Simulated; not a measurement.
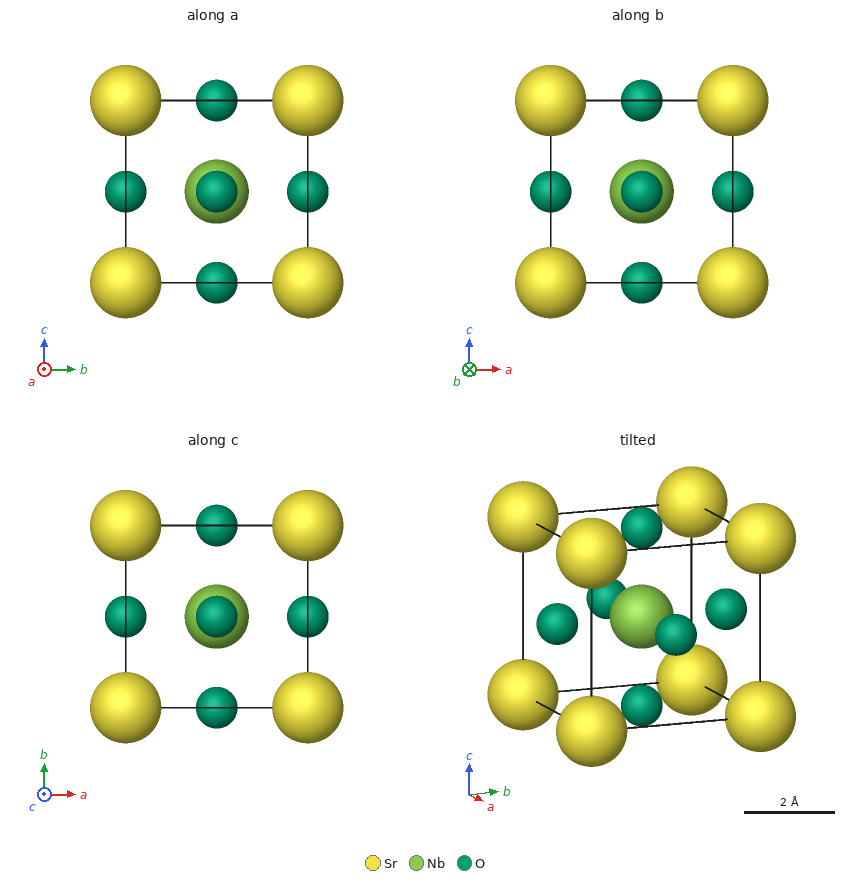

Spheres-only model, viewed along the a axis, along the b axis, along the c axis and slightly off an axis. The lines enclose the conventional unit cell; boundary atoms appear with their images.

Lattice parameters: a = 4.062 Å, b = 4.062 Å, c = 4.062 Å, α = 90.00°, β = 90.00°, γ = 90.00°. Put a along x and b in the xy plane.

Question: Turn the picture into a POSCAR file.

Answer:
```
Sr Nb O
1.0
     4.062    0.000    0.000
     0.000    4.062    0.000
     0.000    0.000    4.062
Sr Nb O
1 1 3
Direct
  0.0000 0.0000 0.0000
  0.5000 0.5000 0.5000
  0.5000 0.0000 0.5000
  0.0000 0.5000 0.5000
  0.5000 0.5000 0.0000
```

Source of the structure: a structure type filled with these elements by a generator (whether the compound takes this form wasn't checked). Earlier steps of the study may have refined or changed the cell and positions. It was the input of a calculation with the program.

Timing: the PBE single point behind this (5 atoms in its input) took 76 s (wall time) on one thread of Intel Xeon at 2.7 GHz, with a peak memory of 0.44 GiB. The host was shared, and the program was a development build.
